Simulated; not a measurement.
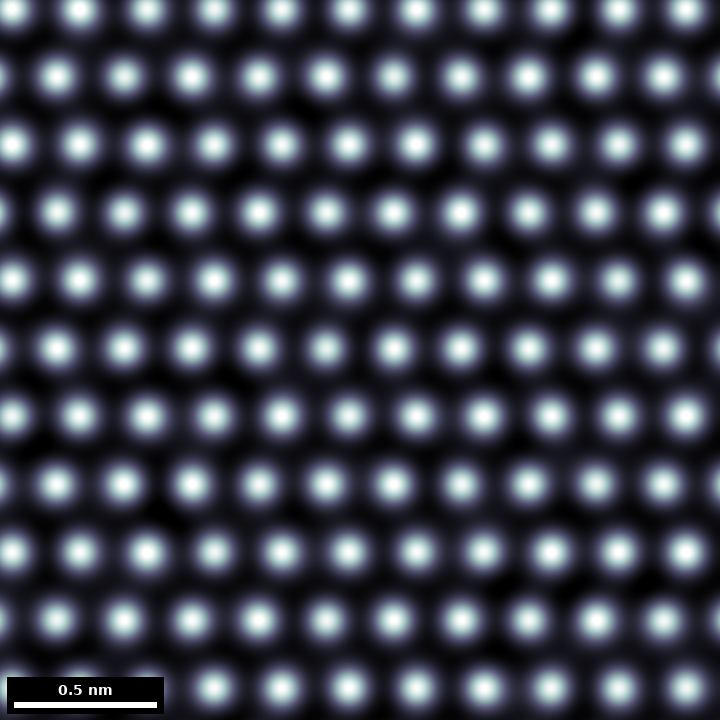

Integrated-DPC-like image of Pt (P6_3/mmc, No. 194) along [100]. Simulated as the projected potential of neutral atoms (B = 0.8 Å²) blurred by a 0.98 Å probe, the thin-sample limit of integrated differential phase contrast. The speckle of an amorphous layer was added. Model: coordinates from a relaxation at fixed volume with the program, DFT r2SCAN, scalar-relativistic, plane waves, PAW; the starting structure was generated, so it need not be a known form of this composition.

> What can be read from this image?

The columns repeat on a rectangular net of 2.37 × 4.77 Å (plane group p2mg). All columns are alike (Pt). The shortest distance between visible columns is 2.37 Å in projection. Along the beam the structure repeats every 2.73 Å (by the cell; the image doesn't show it).

Timing: the r2SCAN fixed-volume relaxation behind this (2 atoms in its input) needed 27 s (wall time) on 2 threads (processor not recorded). The program was a development build.
